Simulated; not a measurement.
# Run report: Si3N4, field-gradient calculation (part 1 of 2)

System: Si3N4 (P31c, 28 atoms in the cell).
Method: DFT, PBE, plane waves, PAW, no spin polarisation.

Some settings of this run were made unusual or wrong on purpose. Figures and captions count atoms from 1; the log counts them from 0 in places.

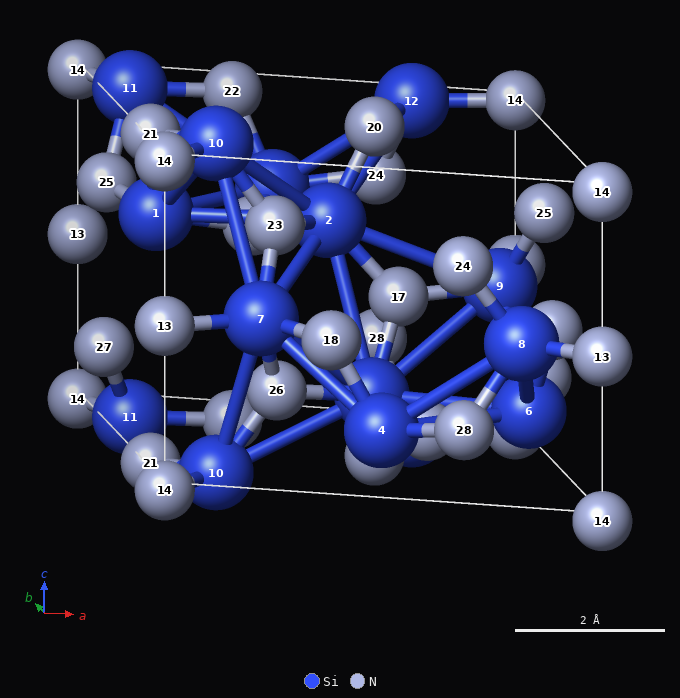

**Figure 1.** The structure (ball-and-stick view of the cell of the calculation, seen slightly off an axis; atoms are numbered from 1 in the order of the input).

Input file:
```yaml
crystal:
  lattice:
    - [6.2328, 0.0, 0.0]
    - [-3.1164, 5.39776314, 0.0]
    - [0.0, 0.0, 4.51936]
  atoms:
    - { symbol: Si, position: [0.0824136232, 0.5120181079, 0.6820486582] }
    - { symbol: Si, position: [0.4879818921, 0.5703955153, 0.6820486582] }
    - { symbol: Si, position: [0.4296044847, 0.9175863768, 0.6820486582] }
    - { symbol: Si, position: [0.5120181079, 0.0824136232, 0.1820486582] }
    - { symbol: Si, position: [0.5703955153, 0.4879818921, 0.1820486582] }
    - { symbol: Si, position: [0.9175863768, 0.4296044847, 0.1820486582] }
    - { symbol: Si, position: [0.2535064094, 0.1674647415, 0.4743066668] }
    - { symbol: Si, position: [0.8325352585, 0.0860416679, 0.4743066668] }
    - { symbol: Si, position: [0.9139583321, 0.7464935906, 0.4743066668] }
    - { symbol: Si, position: [0.1674647415, 0.2535064094, 0.9743066668] }
    - { symbol: Si, position: [0.0860416679, 0.8325352585, 0.9743066668] }
    - { symbol: Si, position: [0.7464935906, 0.9139583321, 0.9743066668] }
    - { symbol: "N", position: [0.0, 0.0, 0.4750518874] }
    - { symbol: "N", position: [0.0, 0.0, -0.0249481126] }
    - { symbol: "N", position: [0.3333333333, 0.6666666667, 0.6252554857] }
    - { symbol: "N", position: [0.6666666667, 0.3333333333, 0.1252554857] }
    - { symbol: "N", position: [0.6556205877, 0.6100608373, 0.4548223454] }
    - { symbol: "N", position: [0.3899391627, 0.0455597504, 0.4548223454] }
    - { symbol: "N", position: [0.9544402496, 0.3443794123, 0.4548223454] }
    - { symbol: "N", position: [0.6100608373, 0.6556205877, 0.9548223454] }
    - { symbol: "N", position: [0.0455597504, 0.3899391627, 0.9548223454] }
    - { symbol: "N", position: [0.3443794123, 0.9544402496, 0.9548223454] }
    - { symbol: "N", position: [0.3151761013, 0.3187227484, 0.7207532052] }
    - { symbol: "N", position: [0.6812772516, -0.0035466471, 0.7207532052] }
    - { symbol: "N", position: [1.0035466471, 0.6848238987, 0.7207532052] }
    - { symbol: "N", position: [0.3187227484, 0.3151761013, 0.2207532052] }
    - { symbol: "N", position: [-0.0035466471, 0.6812772516, 0.2207532052] }
    - { symbol: "N", position: [0.6848238987, 1.0035466471, 0.2207532052] }
kpoints:
  mp_grid: { grid: [4, 4, 5] }
scf:
  occupations: { method: fermi_dirac, width: 0.02 }
  max_iter: 80
hamiltonian:
  xc: pbe
  pseudopotentials: { kind: paw }
output:
  forces: true
  stress: true
  populations: true
  efg:
    quadrupole_moments_barn: { "N": 0.02044 }
    contact_densities: true
```

Machine: 1 thread of Arm Neoverse V1, 24 GiB of memory available, shared host.

Launched with:
```bash
dft run input.yaml --threads 1 --pin off --max-ram 2560MiB --backend cpu --events-out ev --progress --plain --runs-dir out
```

The program's output:
```
Engine: dft, aarch64-unknown-linux-gnu
Pseudopotentials: kind: paw
Pseudopotential: Si, paw, valence charge 4, recommended cutoff 420 eV (normal), Si.paw
Pseudopotential: N, paw, valence charge 5, recommended cutoff 420 eV (normal), N.paw
Functional definition: PBE
  parameter kappa = 0.804
  parameter beta = 0.06672455060314922
  exchange = pbe_x(kappa = kappa, mu = beta*pi^2/3)
  correlation = pbe_c(beta = beta)
Crystal: 28 atoms, lattice volume = 152.046 Å³
Basis set: ecut = 420 eV, 2979 PW (Γ), exchange–correlation on 90×90×64 points (8 copies of the dense FFT grid, shifted against one another)
Bands: 92, of which v1, the nominal top of the filled ones, is band 64 counted from 1 (63 counted from 0)
Symmetry: 6 space group operations
Space group: P31c (ITA 159), of the structure as read, at distance tolerance 5.3e-5 Å
k-points: 14 of 80 (time reversal used)
Non-local potential: Si, projectors of the file, l = 0: 2, l = 1: 2, l = 2: 2
Non-local potential: N, projectors of the file, l = 0: 2, l = 1: 2, l = 2: 1
PAW form: soft (Blöchl's): semilocal exchange-correlation on the pseudo side does not see the compensation charge
PAW one-centre angular grid: Si, 110 points (default); XC on 64 Gauss nodes
PAW one-centre angular grid: N, 110 points (default); XC on 64 Gauss nodes
Initial density: superposition of atomic densities (neutral atoms: chi_scale 0, normalization atom), corrected by the library's trained network
Initial wavefunctions: pseudopotential atomic-orbital guess
Functional: x = pbe(κ = 0.804, μ = 0.2195149727645171), c = pbe(β = 0.06672455060314922)
SCF iter   1: F=—  HF=-13649.776134 eV  |F-HF|=—  |Δ(HF+E_count)|=         —  Δρ=3.65e-2  dr2=1.41e0  ethr=1.77e-3  ⟨swp⟩=8.0  Hψ=7008  notcnv=0  defer=132
preconditioner: auto → Resta (q_TF=auto, 2.651 Å⁻¹)  ε∞=3.9  [insulator: Δε(μ)=5.350 eV  Ē_g=20.148 eV  σ=0.020 eV  W_gap=1.00  n_scr=44 (ndim 8)  ℏωp=34.1 eV  f_vac=0.012  D(μ)=0.00/eV (n_scr^D=0)  ε∞_Penn≈3.9]
SCF iter   2: F=—  HF=-13649.416239 eV  |F-HF|=—  |Δ(HF+E_count)|=   3.60e-1  Δρ=1.39e-2  dr2=2.05e-1  ethr=1.10e-3  ⟨swp⟩=2.9  Hψ=2319  notcnv=0  defer=322
SCF iter   3: F=—  HF=-13649.403040 eV  |F-HF|=—  |Δ(HF+E_count)|=   1.32e-2  Δρ=3.53e-3  dr2=1.42e-2  ethr=1.60e-4  ⟨swp⟩=3.1  Hψ=1790  notcnv=0  defer=322
SCF iter   4: F=—  HF=-13649.405477 eV  |F-HF|=—  |Δ(HF+E_count)|=   2.44e-3  Δρ=6.44e-4  dr2=4.31e-4  ethr=1.11e-5  ⟨swp⟩=3.1  Hψ=1986  notcnv=0  defer=322
SCF iter   5: F=—  HF=-13649.405682 eV  |F-HF|=—  |Δ(HF+E_count)|=   2.05e-4  Δρ=1.84e-4  dr2=4.19e-5  ethr=3.37e-7  ⟨swp⟩=2.1  Hψ=1963  notcnv=0  defer=322
SCF iter   6: F=—  HF=-13649.405877 eV  |F-HF|=—  |Δ(HF+E_count)|=   1.96e-4  Δρ=4.35e-5  dr2=3.63e-6  ethr=3.27e-8  ⟨swp⟩=2.2  Hψ=2159  notcnv=0  defer=322
SCF iter   7: F=—  HF=-13649.405881 eV  |F-HF|=—  |Δ(HF+E_count)|=   3.32e-6  Δρ=1.11e-5  dr2=2.36e-7  ethr=2.84e-9  ⟨swp⟩=2.0  Hψ=1820  notcnv=0  defer=322
SCF iter   8: F=-13649.405881 eV  HF=-13649.405881 eV  |F-HF|=3.41e-9  |Δ(HF+E_count)|=   2.58e-7  Δρ=2.94e-6  dr2=1.05e-8  ethr=7.81e-11  ⟨swp⟩=15.5  Hψ=8677  notcnv=0
SCF 1 converged in 8 iterations: F = -13649.405881 eV  dr2 = 1.05e-8
  greatest PAW one-centre occupation: 0.901 electrons in one spin orbital (limit 2), on the Si atom at site 11 (counted from 0), in its partial waves of l = 0
```

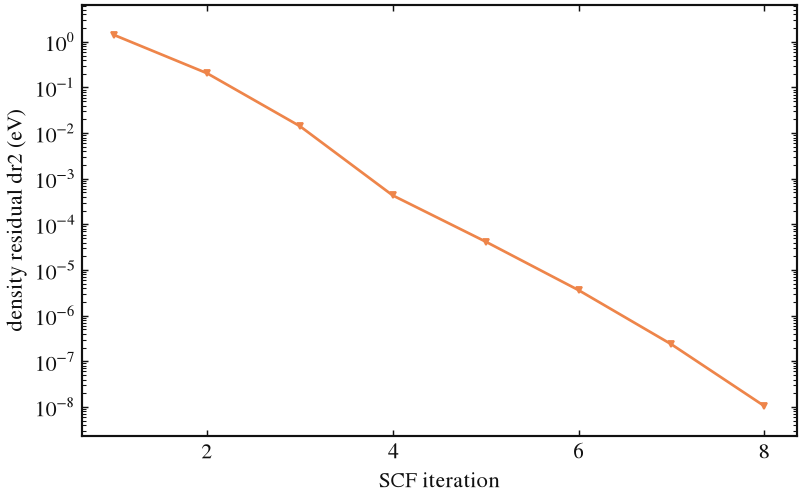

**Figure 2.** Convergence of the self-consistent field: density residual dr2 against the SCF iteration. The residual falls at every step.

```
SCF converged after 8 iterations
Free energy (F): -13649.405881 eV
Harris-Foulkes:  -13649.405881 eV  (|F-HF|=3.41e-9)
Internal energy: -13649.405881 eV  (E = F + TS)
E sigma→0 (E₀):  -13649.405881 eV
Fermi energy:    21.344587 eV
--- Per-component energies (eV) ---
  E_band       = 1158.553338
  E_kinetic    = 3369.045369
  E_local      = -3407.465157  (includes V_loc(G=0)·N_el)
  E_nonlocal   = 1299.726661
  E_hartree    = 1196.591750
  E_xc         = -1831.028117
  E_vxc        = -2048.449995  (∫ρ·V_xc dr)
  E_paw        = -8295.604787  (= ΣΔE_a)
  E_vpaw       = -447.490082  (= ΣTr[D̂ρ^β])
  E_aug_tail   = 0.002094  (compensation charges beyond the density's cutoff)
  E_ewald      = -5980.673693
  E_smearing   = -0.000000  (= −TS)
  E_closure    = 0.000000  (closes the sum)
  Σ components = -13649.405881   (vs F -13649.405881, Δ=0.00e0)
--- Forces (eV/Å), atoms counted from 1 ---
  atom   1  Si    -0.41358766    -3.26170941    -1.18613515
  atom   2  Si     3.03151704     1.27267728    -1.18613515
  atom   3  Si    -2.61792938     1.98903213    -1.18613515
  atom   4  Si    -2.61792938    -1.98903213    -1.18613515
  atom   5  Si    -0.41358766     3.26170941    -1.18613515
  atom   6  Si     3.03151704    -1.27267728    -1.18613515
  atom   7  Si    -0.29943318    -0.97332382     0.84390949
  atom   8  Si     0.99263975     0.22734517     0.84390949
  atom   9  Si    -0.69320657     0.74597866     0.84390949
  atom  10  Si    -0.69320657    -0.74597866     0.84390949
  atom  11  Si    -0.29943318     0.97332382     0.84390949
  atom  12  Si     0.99263975    -0.22734517     0.84390949
  atom  13  N      0.00000000    -0.00000000     0.08212243
  atom  14  N      0.00000000     0.00000000     0.08212243
  atom  15  N     -0.00000000    -0.00000000   -11.93858690
  atom  16  N     -0.00000000     0.00000000   -11.93858690
  atom  17  N     -1.52903690     1.28094741     1.45307062
  atom  18  N     -0.34481455    -1.96465850     1.45307062
  atom  19  N      1.87385145     0.68371109     1.45307062
  atom  20  N      1.87385145    -0.68371109     1.45307062
  atom  21  N     -1.52903690    -1.28094741     1.45307062
  atom  22  N     -0.34481455     1.96465850     1.45307062
  atom  23  N      5.89510492    -2.48758471     2.84130245
  atom  24  N     -0.79324091     6.34910297     2.84130245
  atom  25  N     -5.10186401    -3.86151827     2.84130245
  atom  26  N     -5.10186401     3.86151827     2.84130245
  atom  27  N      5.89510492     2.48758471     2.84130245
  atom  28  N     -0.79324091    -6.34910297     2.84130245
  max |Σ_I F_I| component: 4.45e-5 eV/Å
--- Stress (GPa, compression-positive) ---
      572.063616       0.000000       0.000000
        0.000000     572.063616       0.000000
        0.000000       0.000000     576.079650
  P = ⅓ Tr σ = 573.4023 GPa (5734.023 kbar)
```

Timing: the run behind this (28 atoms in its input) took 50 s on one thread of Arm Neoverse V1. The machine was shared, so the time is rough. The program was a development build.
